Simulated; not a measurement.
**Single-point calculation of Ge₅₂Si₁₂ (part 2 of 2)**

The same run, continued: Ge₅₂Si₁₂ (P1, 64 atoms in the cell); DFT, HSE06, PAW, plane waves; cutoff 420 eV, 1×1×1 k-mesh, Fermi–Dirac smearing of 0.01 eV. The structure was built on a prototype by a generator.

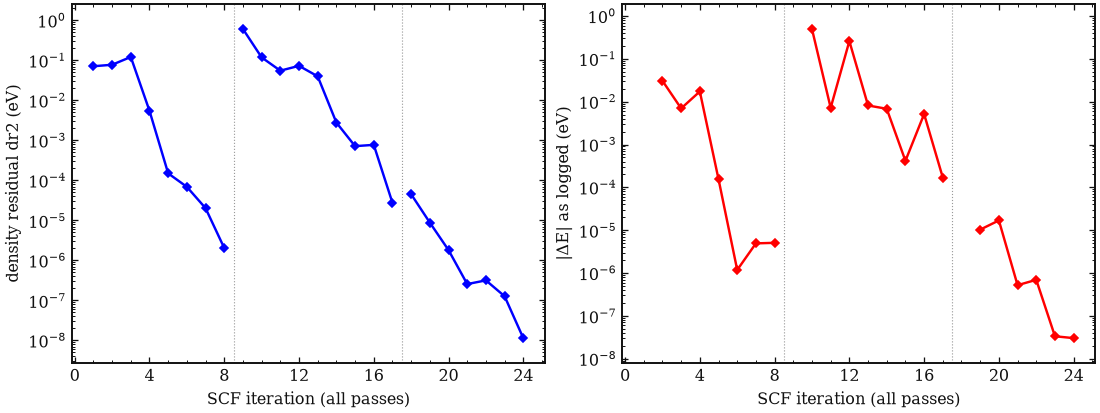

**Figure 1.** Convergence of the self-consistent field: density residual dr2 and size of the energy change against the SCF iteration. The run starts with a semilocal functional; after that each stretch between dotted lines is one SCF of the hybrid functional between two exact rebuilds of the exchange operator by the outer loop. Early passes are stopped at a loose threshold. The passes take 8, 9 and 7 iterations.

```
hybrid outer 2: dexx = +2.349e-5 eV, tail = 2.53e-7 eV, Δε = 2.78e-3 eV (about 5.91e-5 eV left of the loop's levels), ΔF = 6.03e-3 eV/Å (tail 7.05e-4)
NSCF: frozen V_eff on 1 k-points
hybrid SCF converged: 2 outer / 16 inner (+8 warm-up), last move |dexx| = 2.35e-5 eV, tail = 2.53e-7 eV
Stability not checked: this state was not tested for a lower state beside it, because the functional holds exact exchange (a hybrid, or Hartree-Fock), whose exchange loop this test does not read (fock_operator; see scf.lower_state_search)
Free energy (F): -231011.872911 eV
Harris-Foulkes:  -231011.872911 eV  (|F-HF|=1.30e-8)
Internal energy: -231011.872911 eV  (E = F + TS)
E sigma→0 (E₀):  -231011.872911 eV
Fermi energy:    8.304284 eV
--- Per-component energies (eV) ---
  E_band       = -9844.909105
  E_kinetic    = 6250.930825
  E_local      = -135880.479159  (includes V_loc(G=0)·N_el)
  E_nonlocal   = 22149.677175
  E_hartree    = 60063.621829
  E_xc         = -3701.028572
  E_vxc        = -3155.791702  (∫ρ·V_xc dr)
  E_exx        = -2903.475540  (= α·E_x^exact, valence–valence)
  E_paw        = -109276.876837  (= ΣΔE_a)
  E_vpaw       = -13529.542585  (= ΣTr[D̂ρ^β])
  E_aug_tail   = 0.016708  (compensation charges beyond the density's cutoff)
  E_ewald      = -67694.550513
  E_core_change = -19.708825  (= ΣΔE_core)
  E_smearing   = -0.000000  (= −TS)
  E_closure    = -0.000005  (closes the sum)
  Σ components = -231011.872911   (vs F -231011.872911, Δ=-2.91e-11)
--- Forces (eV/Å), atoms counted from 1 ---
  atom   1  Si    -0.00282469    -0.00939800    -0.00414875
  atom   2  Si    -0.00257230     0.00266362    -0.00260815
  atom   3  Si     0.00649159    -0.01769696     0.00280975
  atom   4  Si     0.00203199     0.01303088    -0.00419830
  atom   5  Si     0.01642275     0.01358726     0.00227772
  atom   6  Si    -0.00312887    -0.01498731    -0.00977162
  atom   7  Si    -0.00759661    -0.00087063     0.00432473
  atom   8  Si     0.00540097    -0.00138049     0.00908789
  atom   9  Si     0.00171262     0.01246862     0.00250728
  atom  10  Si     0.00064728    -0.00363254     0.01474868
  atom  11  Si    -0.00385028    -0.00015113     0.01206034
  atom  12  Si     0.00102446    -0.00228994    -0.01136269
  atom  13  Ge     0.00433843     0.00551618    -0.00186866
  atom  14  Ge    -0.00068180     0.00208455     0.00663852
  atom  15  Ge    -0.00229520    -0.00395484     0.00856313
  atom  16  Ge     0.00029012     0.00812229    -0.00847505
  atom  17  Ge     0.00538546     0.00611730    -0.00169889
  atom  18  Ge    -0.00561219     0.00019867    -0.00039041
  atom  19  Ge    -0.00636271    -0.00438840     0.00387120
  atom  20  Ge    -0.00563165    -0.00055186     0.00612936
  atom  21  Ge     0.00061919    -0.00184829     0.01291392
  atom  22  Ge    -0.00824224     0.00026244    -0.00649058
  atom  23  Ge     0.00465766     0.00180881     0.00878485
  atom  24  Ge     0.00600255    -0.00559800     0.00360908
  atom  25  Ge     0.00726643    -0.00053858    -0.00741070
  atom  26  Ge    -0.00853337    -0.00504646     0.00757240
  atom  27  Ge     0.00266441    -0.00497551    -0.00436080
  atom  28  Ge     0.00130227    -0.00440972    -0.00635318
  atom  29  Ge     0.00833440    -0.00279635     0.01144065
  atom  30  Ge    -0.00868466    -0.00084410    -0.00431836
  atom  31  Ge     0.01236134    -0.00076383    -0.00316342
  atom  32  Ge    -0.00324878    -0.00238896     0.00270319
  atom  33  Ge     0.00742856    -0.00158990     0.00350526
  atom  34  Ge    -0.00385733     0.00379660     0.00195469
  atom  35  Ge     0.00410923     0.01229030    -0.00466039
  atom  36  Ge    -0.01012659    -0.00500418     0.01200638
  atom  37  Ge     0.00907739     0.00037006     0.00382043
  atom  38  Ge     0.00621236    -0.00300154     0.00028247
  atom  39  Ge    -0.00026678     0.00385661    -0.00237984
  atom  40  Ge    -0.00231396     0.00630850    -0.01227675
  atom  41  Ge    -0.00537584     0.00977143     0.00483385
  atom  42  Ge    -0.01978487     0.01649720     0.01149529
  atom  43  Ge     0.00811303    -0.01289169    -0.00048443
  atom  44  Ge     0.00280213    -0.01390230    -0.00392438
  atom  45  Ge     0.00589853     0.00368037    -0.00224843
  atom  46  Ge     0.01292678    -0.00207169     0.00332025
  atom  47  Ge    -0.01492865    -0.00656248    -0.00684505
  atom  48  Ge    -0.00605186     0.00628306    -0.00903303
  atom  49  Ge    -0.00959747    -0.00719043    -0.00517851
  atom  50  Ge     0.01768830    -0.00328084     0.00240508
  atom  51  Ge     0.00362298     0.01158112    -0.00869174
  atom  52  Ge    -0.00759097     0.01209264     0.00597369
  atom  53  Ge    -0.01587165     0.00686141    -0.01729307
  atom  54  Ge     0.01818256    -0.00591963    -0.00850828
  atom  55  Ge     0.00331986    -0.01215206     0.00579705
  atom  56  Ge    -0.01687679    -0.01184883     0.00026885
  atom  57  Ge     0.01362186    -0.00965625     0.00029047
  atom  58  Ge    -0.00940869     0.00631548     0.00019418
  atom  59  Ge     0.00720894    -0.00050822     0.00005635
  atom  60  Ge    -0.00078569     0.00897221    -0.00307732
  atom  61  Ge    -0.00132001    -0.01259436    -0.01689006
  atom  62  Ge    -0.00285345     0.00091127     0.00982210
  atom  63  Ge    -0.00738494     0.00668907    -0.00150604
  atom  64  Ge    -0.00332348     0.01442287    -0.00652592
  max |Σ_I F_I| component: 1.82e-4 eV/Å
--- Band table (eV) ---
  k-point 0: bands = ["-20.0237", "-20.0220", "-20.0210", "-20.0184", "-20.0179", "-20.0163", "-20.0154", "-20.0141", "-20.0128", "-20.0126", ... 256 levels left out ..., "-4.8626", "-4.0182", "-4.0127", "-3.9979", "-3.9768", "-3.9656", "-3.9587", "-3.9429", "-3.9327", "-3.9229", "-3.8804", "-3.8273", "-3.7670", "-3.7278", "-3.7114", "-3.6339", "-3.5687", "-1.7963", "-1.7831", "-1.7427", "-1.6979", "-1.6923", "-1.6802", "-1.6609", "-1.6584", "-1.6247", "-1.6185", "-1.6150", "-1.5555",
      "-1.5051", "-1.4971", "-1.4671", "-1.4048", "-1.3147", "-1.2856", "-0.3934", "-0.3782", "-0.2960", "-0.2128", "0.8037", "0.8356", "0.8645", "0.8708", "0.8885", "0.9481", "0.9972", "1.0198", "1.0619", "1.1295", "1.1832", "1.2755", "2.9646", "2.9854", "3.0567", "3.0903", "3.1744", "3.2320", "3.5367", "3.5481", "3.5606", "3.5688", "3.5900", "3.6020", "3.6100", "3.6173", "3.6285", "3.6412", "3.6444", "3.6485",
      "3.6534", "3.6656", "3.6696", "3.6755", "3.6875", "3.7080", "3.7162", "3.7262", "3.7296", "3.7389", "3.7478", "3.7558", "4.4699", "4.4962", "4.4994", "4.5130", "4.5227", "4.5417", "5.5390", "5.5730", "5.5903", "5.6060", "5.6303", "5.6359", "5.6550", "5.6682", "5.6814", "5.6918", "5.7111", "5.7227", "6.0846", "6.1013", "6.1395", "6.1599", "6.1904", "6.1988", "6.2104", "6.2144", "6.2463", "6.2733",
      "6.2877", "6.2963", "6.3056", "6.3229", "6.3328", "6.3427", "6.3648", "6.3841", "6.3957", "6.4229", "7.7919", "7.7955", "7.7982", "8.8025", "8.8324", "8.9218", "9.0018", "9.0312", "9.0363", "9.0665", "9.1155", "9.1820", "9.2082", "9.3210", "9.3818", "9.4166", "9.4314", "9.4651", "9.4894", "9.5027", "10.4488", "10.4874", "10.5114", "10.5236", "10.5541", "10.5810", "10.6150", "10.6561", "10.6620", "10.7126",
      "10.7273", "10.7754", "11.0432", "11.0547", "11.0611", "11.3232", "11.3535", "11.4030", "11.4277", "11.4780", "11.5184", "12.0786", "12.1021", "12.1407", "12.1824", "12.2302", "12.2372", "12.2781", "12.3047", "12.9236", "12.9327", "13.0030", "13.0104", "13.0337", "13.0411", "13.0487", "13.0654", "13.0769", "13.0887", "13.1109", "13.1268", "13.1373", "13.1543", "13.1629", "13.1862", "13.2019", "13.2048", "13.2170", "13.2224", "13.2526",
      "13.3117", "13.3215", "13.3371", "13.3705", "13.3954", "13.4098", "13.4159", "13.4263", "13.4464", "13.4831", "13.4940"]
--- Löwdin populations: 64 sites ---
  site symbol       q [e]
     0     Si      3.8943
     1     Si      3.8939
     2     Si      3.8938
     3     Si      3.9144
     4     Si      3.9103
     5     Si      3.9104
     6     Si      3.8953
     7     Si      3.8995
     8     Si      3.8965
     9     Si      3.9127
    10     Si      3.8943
    11     Si      3.8951
    12     Ge     13.9977
    13     Ge     13.9964
    14     Ge     13.9770
    15     Ge     13.9962
    16     Ge     13.9960
    17     Ge     14.0298
    18     Ge     13.9980
    19     Ge     14.0159
    20     Ge     13.9751
    21     Ge     13.9763
    22     Ge     13.9756
    23     Ge     13.9907
    24     Ge     13.9949
    25     Ge     13.9930
    26     Ge     13.9924
    27     Ge     14.0115
    28     Ge     13.9932
    29     Ge     13.9947
    30     Ge     13.9773
    31     Ge     13.9803
    32     Ge     13.9782
    33     Ge     13.9774
    34     Ge     14.0173
    35     Ge     14.0014
    36     Ge     13.9787
    37     Ge     14.0158
    38     Ge     13.9803
    39     Ge     14.0172
    40     Ge     13.9965
    41     Ge     13.9775
    42     Ge     14.0155
    43     Ge     13.9976
    44     Ge     13.9768
    45     Ge     13.9960
    46     Ge     13.9799
    47     Ge     13.9801
    48     Ge     13.9951
    49     Ge     13.9980
    50     Ge     13.9987
    51     Ge     13.9787
    52     Ge     14.0164
    53     Ge     13.9777
    54     Ge     13.9772
    55     Ge     14.0164
    56     Ge     13.9989
    57     Ge     13.9974
    58     Ge     14.0156
    59     Ge     13.9784
    60     Ge     13.9751
    61     Ge     13.9946
    62     Ge     13.9939
    63     Ge     13.9915
  spilling = 0.001981 (of n_electrons = 776.000000)
```

Summary:

```csv
quantity,value
outcome,converged
space group (tolerance 0.01 Å),P1 (1)
electrons treated,776
free energy,−231011.8729 eV
Fermi energy,8.304 eV
largest force (length of the vector),0.028 eV/Å
hardware,"1 × NVIDIA GB300, 8 threads of Arm Neoverse-V2, shared host"
wall time,40 s (CPU time 2.5 min)
peak memory,5 GiB
```

Notes:

The k-point mesh may be coarse for a cell of this size, so the results may not be converged.
